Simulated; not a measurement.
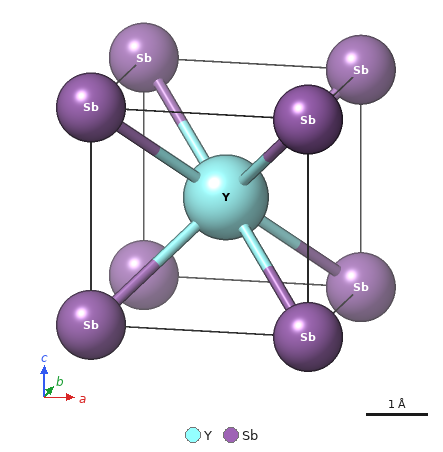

View slightly off an axis, drawn as a ball-and-stick model. The lines enclose the simulation cell; boundary atoms appear with their images.

Results below were computed with DFT, PAW plane waves, PBEsol; the settings were wavefunction cutoff 420 eV, k-point mesh 9×9×9, Gaussian smearing of 0.098 eV, no spin polarisation.

List the Bader charges.

Answer. Y +1.41 e; Sb -1.41 e.

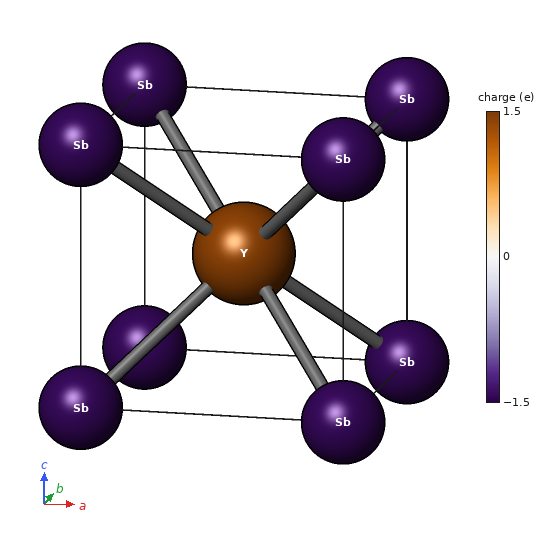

The atoms coloured by those charges.

The cell started as a generated cell, made by putting these elements into a known structure type (the compound may or may not exist in this form). The atoms were relaxed in a fixed cell with the program, DFT, PAW plane waves, PBEsol.

Timing: the run behind this (2 atoms in its input) took 6.2 s (wall time) on 2 threads of Intel Xeon 6975P-C (Granite Rapids), with a peak memory of 0.4 GiB. The host was shared, and the program was a development build.
